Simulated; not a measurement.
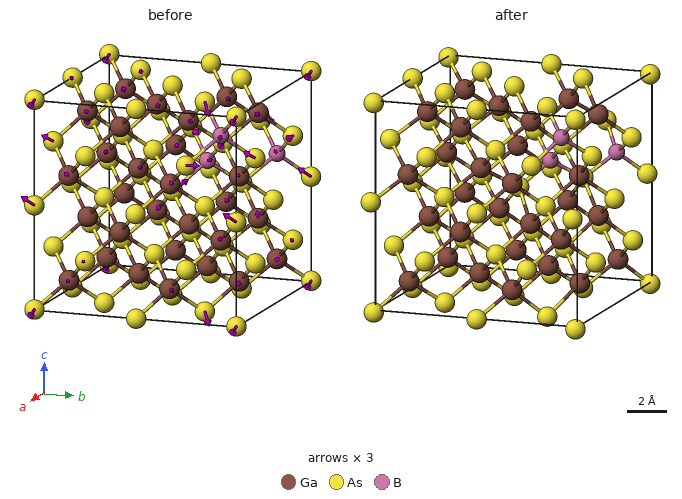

The structure of solid Ga29As32B3 (a generated structure, set up in P1) before (left) and after (right) a relaxation, at one scale. The purple arrows give the displacements, magnified 3 times.

A ball-and-stick model of the cell of the calculation (origin shifted), seen slightly off an axis.

All numbers below come from DFT, PBEsol, PAW, plane waves. Set-up: plane-wave cutoff 420 eV; k-point mesh 1 × 1 × 1; mesh shifted by (0.25, 0.25, 0.25); no spin polarisation; cell relaxed at fixed shape; force threshold 0.03 eV/Å; at most 80 steps.

**Summarise the run.**

Over 6 geometry steps the energy falls by 60.8 meV per atom. The largest force component goes from 2.6 to 0.0076 eV/Å. The pressure goes from 0.74 to 0.00 GPa. The largest move relative to the cell is that of an As atom, 0.36 Å along [−1 1 1]. By element the largest moves are As 0.36 Å, Ga 0.15 Å, B 0.11 Å. Cell: a = b = c 11.159 → 11.149 Å (−0.1 %). Volume −0.3 %. Among the contacts that change: As–B 2.419 → 2.120 Å, As–B 2.400 → 2.126 Å, As–B 2.444 → 2.173 Å, As–B 2.418 → 2.168 Å. Bond angles that change, for instance: B–As–B 108.6° → 119.5°, Ga–As–Ga 110.5° → 101.4°, Ga–As–Ga 111.7° → 103.0°. The space group stays P1 (No. 1). The run took 7.9 s on 1 × NVIDIA GB200 with 8 threads of Arm Neoverse-V2, peak memory 2 GiB.
